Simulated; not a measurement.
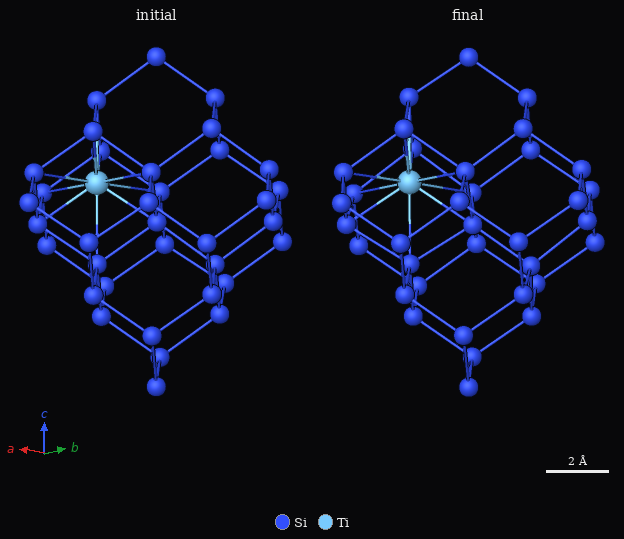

The structure of a defect cell of composition Si64Ti (cell charge +1) before (left) and after (right) a relaxation, at one scale.

A ball-and-stick model of the atoms within 5.8 Å of the atom that moves most (axes of the cell of the calculation (origin shifted)), seen from a free direction.

These are results of DFT, PBEsol, PAW, plane waves, not measurements. Set-up: plane-wave cutoff 420 eV; k-point mesh 1 × 1 × 1; mesh shifted by (0.25, 0.25, 0.25); collinear spin; atoms relaxed in a fixed cell; force threshold 0.03 eV/Å; at most 80 steps.

What changed between the two?

Answer. The largest move is that of a Si atom, 0.16 Å roughly along [−1 1 −1]. Largest moves by element: Si 0.16 Å, Ti 0.03 Å. The cell stays as it was. Among the contacts that change: Si–Ti 2.363 → 2.510 Å, Si–Ti 2.341 → 2.471 Å, Si–Si 2.326 → 2.448 Å, Si–Si 2.352 → 2.451 Å. Among the angles between lasting bonds that change: Si–Si–Si 108.9° → 116.0°, Si–Si–Si 110.4° → 115.9°, Si–Si–Si 109.8° → 105.4°. After 4 accepted moves (5 points after the start) the energy has fallen by 0.968 eV per cell of the calculation. Largest force component: 1.6 eV/Å at the start, 0.018 eV/Å at the end. The line search rejected the trial step at point 3 of the run, counted from 0.

Limits of the set-up: the cell is charged, on a uniform background, and energies carry no finite-size correction.

Run time: the PBEsol relaxation behind this (65 atoms in its input) needed 6.4 s of wall time on one NVIDIA GB200 GPU, with 8 threads of Arm Neoverse V2. Command: `dft run in.yaml --threads 8 --pin off --max-ram 118750MiB --runs-dir r --events-out ev --progress --plain --backend cuda --devices 0, --max-vram 170GiB`. The host was shared, and the program was a development build.
